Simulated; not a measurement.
**Sc in Au(111), 2x2: scattering by a point defect**

Wanted: the reflection from a plane of defects, Sc in Au(111), 2x2, and the resistivity it implies.

Method: plane-wave DFT, PBE, PAW files; ballistic transport by layer matching (Landauer), zero bias; PAW set soft_1, in the first sound run; inputs show where later runs differ.

### 1. Starting point

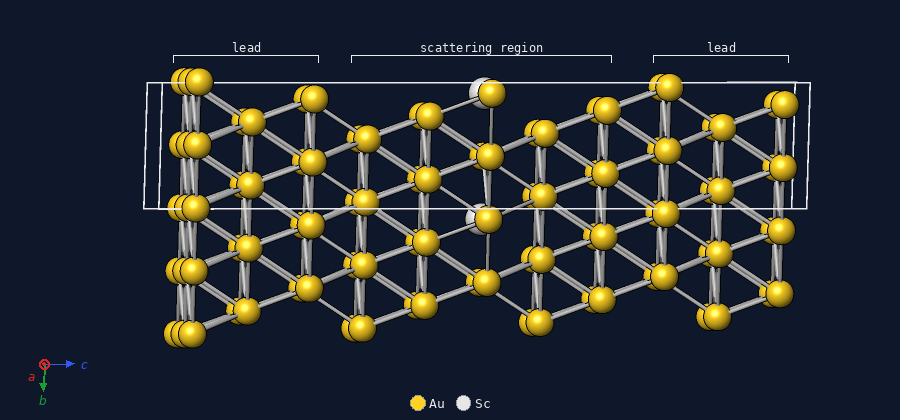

Start, viewed from the side, with the c axis across the page; gold yellow, scandium white. 1×2×1 cells are drawn. Some periodic images of atoms are drawn too.

The cell holds 44 atoms: 43 Au and 1 Sc. Cell: a = 5.768 Å, b = 5.768 Å, c = 25.954 Å, α = 86.8°, β = 93.2°, γ = 120.0°. It derives from Au. Regions: lead, 24 atoms (24 Au); scattering region, 20 atoms (19 Au and 1 Sc). The structure is stacked along c, and the current runs across the ab planes.

### 2. Transmission at ideal sites

The defect sits in one plane of the supercell, all atoms on ideal sites; the layers about the cell's end are the lead. The mesh across the current, 12×12, is finer than the density's, because channels open and close sharply across the zone. Energies from -0.1 to 0.1 eV in steps of 0.05 eV are too few for the program's thermal sum, so it prints no conductance; for a metal the transmission near the Fermi level serves, at a fraction of the cost.

input.yaml reads:

```yaml
crystal:
  lattice:
    - [5.7675164607, 0.0, 0.0]
    - [-2.8837582304, 4.9948157718, 0.0]
    - [-1.4418791152, 0.8324692953, 25.9003660885]
  atoms:
    - { symbol: Au, position: [0.0075757576, 0.9924242424, 0.0454545455] }
    - { symbol: Au, position: [0.0075757576, 0.4924242424, 0.0454545455] }
    - { symbol: Au, position: [0.5075757576, 0.9924242424, 0.0454545455] }
    - { symbol: Au, position: [0.5075757576, 0.4924242424, 0.0454545455] }
    - { symbol: Au, position: [0.1893939394, 0.3106060606, 0.1363636364] }
    - { symbol: Au, position: [0.1893939394, 0.8106060606, 0.1363636364] }
    - { symbol: Au, position: [0.6893939394, 0.3106060606, 0.1363636364] }
    - { symbol: Au, position: [0.6893939394, 0.8106060606, 0.1363636364] }
    - { symbol: Au, position: [0.3712121212, 0.1287878788, 0.2272727273] }
    - { symbol: Au, position: [0.3712121212, 0.6287878788, 0.2272727273] }
    - { symbol: Au, position: [0.8712121212, 0.1287878788, 0.2272727273] }
    - { symbol: Au, position: [0.8712121212, 0.6287878788, 0.2272727273] }
    - { symbol: Au, position: [0.053030303, 0.946969697, 0.3181818182] }
    - { symbol: Au, position: [0.053030303, 0.446969697, 0.3181818182] }
    - { symbol: Au, position: [0.553030303, 0.946969697, 0.3181818182] }
    - { symbol: Au, position: [0.553030303, 0.446969697, 0.3181818182] }
    - { symbol: Au, position: [0.2348484848, 0.2651515152, 0.4090909091] }
    - { symbol: Au, position: [0.2348484848, 0.7651515152, 0.4090909091] }
    - { symbol: Au, position: [0.7348484848, 0.2651515152, 0.4090909091] }
    - { symbol: Au, position: [0.7348484848, 0.7651515152, 0.4090909091] }
    - { symbol: Sc, position: [0.4166666667, 0.0833333333, 0.5] }
    - { symbol: Au, position: [0.4166666667, 0.5833333333, 0.5] }
    - { symbol: Au, position: [0.9166666667, 0.0833333333, 0.5] }
    - { symbol: Au, position: [0.9166666667, 0.5833333333, 0.5] }
    - { symbol: Au, position: [0.0984848485, 0.9015151515, 0.5909090909] }
    - { symbol: Au, position: [0.0984848485, 0.4015151515, 0.5909090909] }
    - { symbol: Au, position: [0.5984848485, 0.9015151515, 0.5909090909] }
    - { symbol: Au, position: [0.5984848485, 0.4015151515, 0.5909090909] }
    - { symbol: Au, position: [0.2803030303, 0.2196969697, 0.6818181818] }
    - { symbol: Au, position: [0.2803030303, 0.7196969697, 0.6818181818] }
    - { symbol: Au, position: [0.7803030303, 0.2196969697, 0.6818181818] }
    - { symbol: Au, position: [0.7803030303, 0.7196969697, 0.6818181818] }
    - { symbol: Au, position: [0.4621212121, 0.0378787879, 0.7727272727] }
    - { symbol: Au, position: [0.4621212121, 0.5378787879, 0.7727272727] }
    - { symbol: Au, position: [0.9621212121, 0.0378787879, 0.7727272727] }
    - { symbol: Au, position: [0.9621212121, 0.5378787879, 0.7727272727] }
    - { symbol: Au, position: [0.1439393939, 0.8560606061, 0.8636363636] }
    - { symbol: Au, position: [0.1439393939, 0.3560606061, 0.8636363636] }
    - { symbol: Au, position: [0.6439393939, 0.8560606061, 0.8636363636] }
    - { symbol: Au, position: [0.6439393939, 0.3560606061, 0.8636363636] }
    - { symbol: Au, position: [0.3257575758, 0.1742424242, 0.9545454545] }
    - { symbol: Au, position: [0.3257575758, 0.6742424242, 0.9545454545] }
    - { symbol: Au, position: [0.8257575758, 0.1742424242, 0.9545454545] }
    - { symbol: Au, position: [0.8257575758, 0.6742424242, 0.9545454545] }
kpoints:
  mp_grid: { grid: [5, 5, 1] }
hamiltonian:
  xc: pbe
  pseudopotentials: { kind: paw, paw: { folder: soft_1 } }
scf:
  occupations: { method: fermi_dirac, width: 0.1 }
output:
  transmission: { leads: [[0, 4]], kmesh: [12, 12], e_range: [-0.1, 0.1], de: 0.05 }
  write_potential: true
  write_density: true
  volumetric_format: npy
  elf: true
```

Launch:

```sh
$ dft run input.yaml --threads 4 --pin off --max-ram 15360MiB --backend cpu --events-out ev --progress --plain --runs-dir out
```

Numbers of over 12 decimals in the logs are rounded to 6 here.

Output:

```text
Engine: dft, aarch64-unknown-linux-gnu
Pseudopotentials: kind: paw
Pseudopotential: Au, paw, valence charge 19, recommended cutoff 420 eV (normal), soft_1/Au.paw
Pseudopotential: Sc, paw, valence charge 11, recommended cutoff 420 eV (normal), soft_1/Sc.paw
Functional definition: PBE
  parameter kappa = 0.804
  parameter beta = 0.066725
  exchange = pbe_x(kappa = kappa, mu = beta*pi^2/3)
  correlation = pbe_c(beta = beta)
Crystal: 44 atoms, lattice volume = 746.130 Å³
Basis set: ecut = 420 eV, 14649 PW (Γ)
Bands: 497, of which v1, the nominal top of the filled ones, is band 414 counted from 1 (413 counted from 0)
Symmetry: 4 space group operations
Space group: C2/m (ITA 12), of the structure as read, at distance tolerance 9.1e-5 Å
k-points: 9 of 25
Non-local potential: Au, projectors of the file, l = 0: 3, l = 1: 2, l = 2: 2, l = 3: 1
Non-local potential: Sc, projectors of the file, l = 0: 3, l = 1: 2, l = 2: 3, l = 3: 1
PAW form: soft (Blöchl's): semilocal exchange-correlation on the pseudo side does not see the compensation charge
PAW one-centre angular grid: Au, 590 points (default); XC on 64 Gauss nodes
PAW one-centre angular grid: Sc, 590 points (default); XC on 64 Gauss nodes
Initial density: superposition of atomic densities (chi_scale 0.1, normalization cell, long waves of neutral atoms (reshape's long-wave potential 3.13 eV rms, cloud 3.06 Å wide))
Initial wavefunctions: pseudopotential atomic-orbital guess
Functional: x = pbe(κ = 0.804, μ = 0.219515), c = pbe(β = 0.066725)
SCF iter   1: F=—  HF=-567681.308135 eV  |F-HF|=—  |Δ(HF+E_count)|=         —  Δρ=1.75e-1  dr2=9.77e2  ethr=3.10e-3  ⟨swp⟩=4.0  Hψ=13256  notcnv=0  defer=95
preconditioner: auto → Kerker (q_TF=auto, 2.776 Å⁻¹)  [metal: Δε(μ)=0.117 eV  Ē_g=9.662 eV  σ=0.100 eV  W_gap=0.27  n_scr=292 (ndim 8)  ℏωp=29.7 eV  f_vac=0.000  D(μ)=12.15/eV (n_scr^D=70)]
SCF iter   2: F=—  HF=-567643.441597 eV  |F-HF|=—  |Δ(HF+E_count)|=    3.79e1  Δρ=4.67e-2  dr2=2.07e1  ethr=3.10e-3  ⟨swp⟩=3.1  Hψ=7711  notcnv=0  defer=513
SCF iter   3: F=—  HF=-567640.181512 eV  |F-HF|=—  |Δ(HF+E_count)|=    3.26e0  Δρ=2.60e-2  dr2=8.03e0  ethr=2.50e-3  ⟨swp⟩=2.2  Hψ=7565  notcnv=0  defer=515
SCF iter   4: F=—  HF=-567638.679970 eV  |F-HF|=—  |Δ(HF+E_count)|=    1.50e0  Δρ=5.10e-3  dr2=1.82e0  ethr=9.70e-4  ⟨swp⟩=3.8  Hψ=6522  notcnv=0  defer=515
SCF iter   5: F=—  HF=-567638.641396 eV  |F-HF|=—  |Δ(HF+E_count)|=   3.86e-2  Δρ=2.82e-3  dr2=5.37e-1  ethr=2.20e-4  ⟨swp⟩=2.2  Hψ=5301  notcnv=0  defer=508
SCF iter   6: F=—  HF=-567638.622093 eV  |F-HF|=—  |Δ(HF+E_count)|=   1.93e-2  Δρ=1.06e-3  dr2=6.59e-2  ethr=6.49e-5  ⟨swp⟩=1.3  Hψ=3999  notcnv=0  defer=508
SCF iter   7: F=—  HF=-567638.619240 eV  |F-HF|=—  |Δ(HF+E_count)|=   2.85e-3  Δρ=3.57e-4  dr2=6.70e-3  ethr=7.95e-6  ⟨swp⟩=1.1  Hψ=3966  notcnv=0  defer=508
SCF iter   8: F=—  HF=-567638.618955 eV  |F-HF|=—  |Δ(HF+E_count)|=   2.85e-4  Δρ=8.03e-5  dr2=2.10e-4  ethr=8.10e-7  ⟨swp⟩=2.1  Hψ=5895  notcnv=0  defer=508
SCF iter   9: F=—  HF=-567638.618858 eV  |F-HF|=—  |Δ(HF+E_count)|=   9.68e-5  Δρ=2.00e-5  dr2=2.93e-5  ethr=2.54e-8  ⟨swp⟩=2.0  Hψ=6139  notcnv=0  defer=508
SCF iter  10: F=—  HF=-567638.619781 eV  |F-HF|=—  |Δ(HF+E_count)|=   9.23e-4  Δρ=4.95e-6  dr2=1.89e-6  ethr=3.54e-9  ⟨swp⟩=1.0  Hψ=4473  notcnv=0  defer=512
SCF iter  11: F=—  HF=-567638.619781 eV  |F-HF|=—  |Δ(HF+E_count)|=   2.21e-8  Δρ=1.94e-6  dr2=7.22e-7  ethr=2.29e-10  ⟨swp⟩=1.0  Hψ=3961  notcnv=0  defer=512
SCF iter  12: F=—  HF=-567638.619781 eV  |F-HF|=—  |Δ(HF+E_count)|=   1.50e-8  Δρ=7.10e-7  dr2=1.00e-7  ethr=8.73e-11  ⟨swp⟩=1.0  Hψ=3961  notcnv=0  defer=512
SCF iter  13: F=-567638.619781 eV  HF=-567638.619781 eV  |F-HF|=8.27e-9  |Δ(HF+E_count)|=   2.10e-9  Δρ=3.13e-7  dr2=8.43e-9  ethr=1.21e-11  ⟨swp⟩=10.1  Hψ=17529  notcnv=0
SCF 1 converged in 13 iterations: F = -567638.619781 eV  dr2 = 8.43e-9
  greatest PAW one-centre occupation: 1.000 electrons in one spin orbital (limit 2), on the Au atom at site 22 (counted from 0), in its partial waves of l = 0
transmission: 163 of 1591 steps passed
transmission: 319 of 1591 steps passed
[...]
transmission: 1591 of 1591 steps passed
SCF converged after 13 iterations
Free energy (F): -567638.619781 eV
Harris-Foulkes:  -567638.619781 eV  (|F-HF|=8.27e-9)
Internal energy: -567638.080733 eV  (E = F + TS)
E sigma→0 (E₀):  -567638.350257 eV
Entropy (-TS):   -0.539048 eV (-12.251 meV/atom)
Fermi energy:    20.618850 eV
--- Per-component energies (eV) ---
  E_band       = -9029.704040
  E_kinetic    = 25081.361607
  E_local      = -74618.499103  (includes V_loc(G=0)·N_el)
  E_nonlocal   = 4351.736320
  E_hartree    = 32363.306826
  E_xc         = -9359.487677
  E_vxc        = -11370.798518  (∫ρ·V_xc dr)
  E_paw        = -419446.060105  (= ΣΔE_a)
  E_vpaw       = -17200.198285  (= ΣTr[D̂ρ^β])
  E_aug_tail   = 0.073371  (compensation charges beyond the density's cutoff)
  E_ewald      = -126010.511971
  E_smearing   = -0.539048  (= −TS)
  E_closure    = 0.000000  (closes the sum)
  Σ components = -567638.619781   (vs F -567638.619781, Δ=0.00e0)
--- Band table (eV; the first three rows and the last of 9) ---
  k-point 0: bands = [... 410 lower, 20.6478, 20.9256, 20.9725, 21.0327, 21.2387, 21.3515, 21.3746, 21.4685, ... 79 higher]
  k-point 1: bands = [... 410 lower, 20.2899, 20.3953, 20.4814, 20.5370, 20.6136, 20.6806, 20.7065, 20.7699, ... 79 higher]
  k-point 2: bands = [... 410 lower, 20.3684, 20.3831, 20.4536, 20.4994, 20.6237, 20.6750, 20.8514, 21.0009, ... 79 higher]
  k-point 8: bands = [... 410 lower, 20.3558, 20.3800, 20.4129, 20.4268, 20.6050, 20.6408, 20.7855, 20.7879, ... 79 higher]
--- Transmission ---
  basis      : 253 plane waves across, 37 finite elements along
  points     : 43, standing for a mesh of 12 x 12
  energies   : 5 from -0.100000 to 0.100000 eV about the Fermi level, 0.050000 eV apart; the leads are filled to 0.000000 eV, and channels, transmission and decay are at 0.000000 eV
  crystal 0  : Au4, at the sites [0, 4], period 2.3546 Å, over 23.55 Å; its Hamiltonian steps by up to 4.8 meV
    offset         : up to 0.0000 Å between an atom of the period and one for which it stands
    channels       : 3.187500e0 a spin
    conductance    : none, the energies end too early or step too widely for 300 K: set another output.transmission.e_range or a lower de, or, where they end at an eighth of basis.ecutwfc, a higher one
  junction   : crystal 0 to crystal 0, 0.70 to 24.24 Å
    transmission   : 2.222450e0 a spin
    conductance    : none, the energies end too early or step too widely for 300 K: set another output.transmission.e_range or a lower de, or, where they end at an eighth of basis.ecutwfc, a higher one
```

The job ended after 7.3 min (4 threads of Arm Neoverse V2, shared host; peak memory 6.5 GiB; 27 min of CPU time).

This step gave:

```
free energy                                    : -567638.6198 eV
energy at zero smearing                        : -567638.3503 eV
Fermi energy                                   : 20.62 eV
cell area                                      : 28.81 Å²
transmission per spin nearest the Fermi level  : 2.222
open channels per spin nearest the Fermi level : 3.188
step of the lead's potential                   : 4.8 meV
```

Per spin. Table of transmission, zone mean by energy, zero at the Fermi level:

```
energy (eV)  transmission, zone mean
    -0.1000                     2.38
    -0.0500                     2.32
     0.0000                     2.22
     0.0500                     2.12
     0.1000                     2.04
```

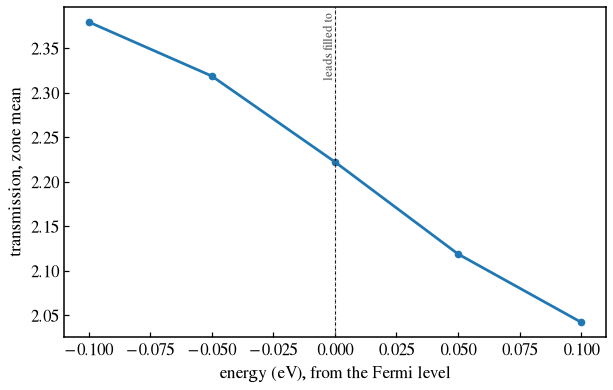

Transmission, zone mean against energy.

Per spin. Open channels, zone mean, lead against energy, zero at the Fermi level:

```
energy (eV)  open channels, zone mean, lead
    -0.1000                            3.19
    -0.0500                            3.19
     0.0000                            3.19
     0.0500                            3.19
     0.1000                            3.15
```

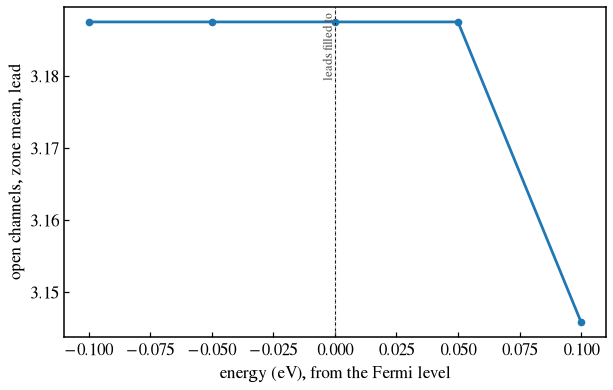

Open channels, zone mean, lead, plotted against energy.

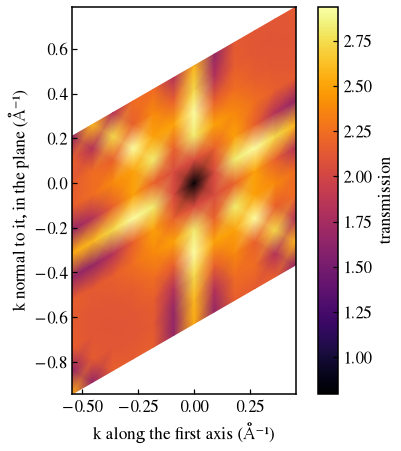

Transmission over k1 and k2. At 0.0000 eV from the Fermi level.

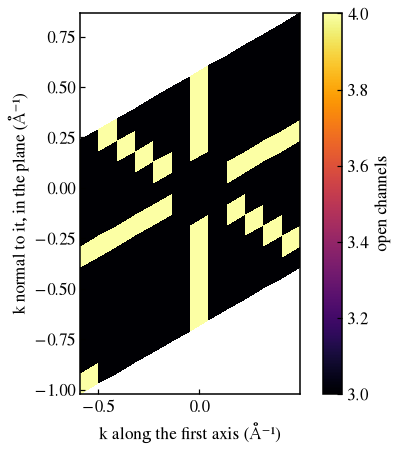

Open channels over k1 and k2. At 0.0000 eV from the Fermi level.

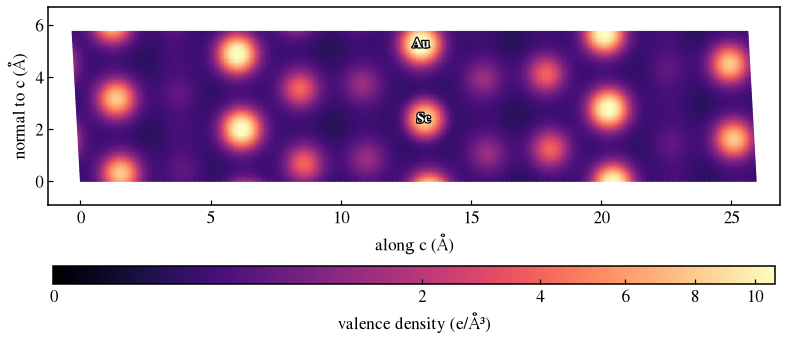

Valence density in the ca plane at fractional y = 0.083, with atoms of Sc and Au within 0.2 Å of it. It is the smooth field of the valence electrons, not physical close to the nuclei. The colour scale is stretched toward low values.

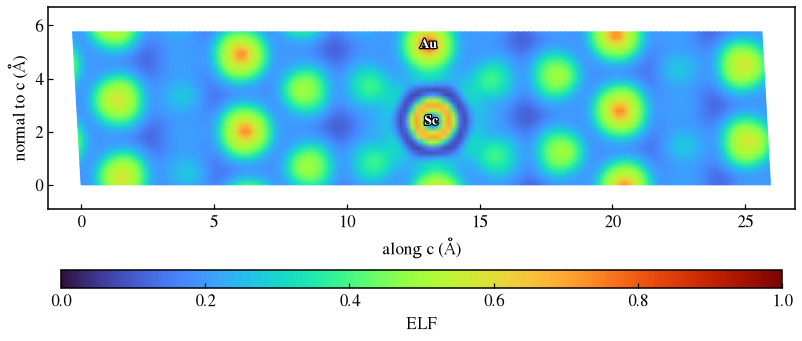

ELF in the ca plane at fractional y = 0.083, with atoms of Sc and Au within 0.2 Å of it. It is the smooth field of the valence electrons, not physical close to the nuclei.

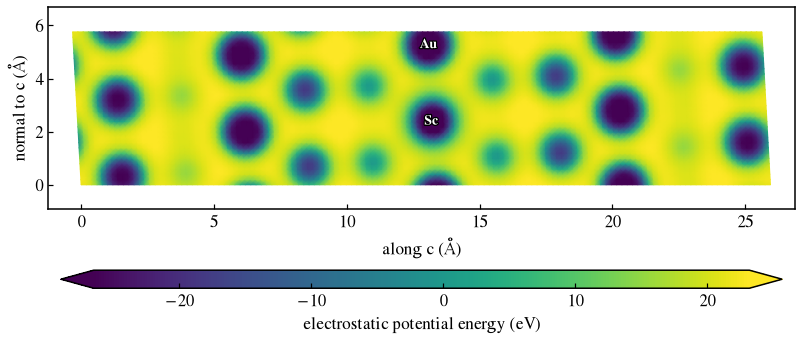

Electrostatic potential energy in the ca plane at fractional y = 0.083, with atoms of Sc and Au within 0.2 Å of it. With pseudopotentials it is smooth inside the atoms' cores, unlike the true potential.

Over the solved energies the transmission per spin lies between 2.04 and 2.38, out of 3.18 channels of the lead on average (up to 3.19).

### 3. Resistance at ideal sites

This step: plane-wave DFT, PBE, PAW files; ballistic transport by layer matching (Landauer), zero bias; area resistance of the defect plane and resistivity an atomic per cent; PAW set soft_1.

This step gave:

```yaml
area_resistance: 0.5083 fΩ m²
t_over_the_leads_mean_channel_count: 0.6965
resistivity_per_at_scaled_from_this_dense_plane_with_the_factor_3_over_4_for_isotropic_scattering: 6.476 µΩ cm
```

Averaged over the energies near the Fermi level, 69.7 % of the channels pass, which makes 0.508 fΩ m².

By hand, with T and the leads' channels N averaged over the energies near the Fermi level: RA = A (h/2e²)(1/T − 1/N) = 28.81×10⁻²⁰ m² × 12 906 Ω × (1/2.220 − 1/3.188) = 0.508 fΩ m². Per atomic per cent: RA × A / V_atom × 0.01 × 3/4 = 6.48 µΩ cm, with the host's V_atom = 16.96 Å³.

(Continued in part 2 of 3.)

[Logs are printed without paths, hosts, clocks, repeated set-up lines and the standing remarks that a program may print on its own settings, such as how far it seeks lower states.]

[Hosts, paths, dates, database ids (printed as entryN), source tags and the programs' standing remarks are cut or masked in the printed files.]
